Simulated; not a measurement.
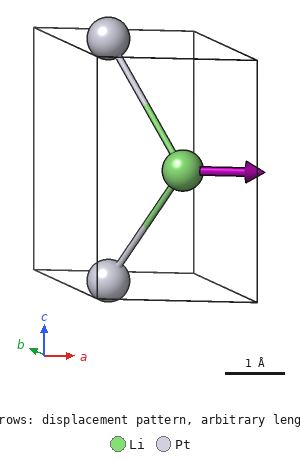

Phonons of a crystal of LiPt (a generated structure), at the zone centre. The optical levels lie at 197 (×2), 413 cm⁻¹. One mode is drawn. The purple arrows give the relative displacements of the atoms. Style: ball-and-stick. Shown: the cell of the calculation, slightly off an axis.

Method: DFT PBE, scalar-relativistic, plane waves, PAW. Settings: plane-wave cutoff 420 eV; k-point mesh 24 × 24 × 14; occupations fermi dirac; smearing width 0.15 eV; no spin polarisation.

The frequencies depend somewhat on the k-mesh and the smearing.

### Which of these frequencies is the drawn mode's?

The level at 197 cm⁻¹. This is the E′ mode (doubly degenerate; one member of the set is drawn), the lowest optical level, infrared- and Raman-active by symmetry. The Pt atoms hardly move; the Li sublattice moves as a whole against them, along a; the kinetic energy is shared as Li 97 %, Pt 3 %. The crystal is a metal, so free carriers screen the infrared response.

Run time: the PBE phonon run behind this took 3.1 min of wall time on one thread of Arm Neoverse V2, with a peak memory of 1.5 GiB. The command was `dft run input.yaml --threads 1 --pin off --max-ram 2560MiB --backend cpu --events-out ev --progress --plain --runs-dir out`. The host was shared, and the program was a development build.
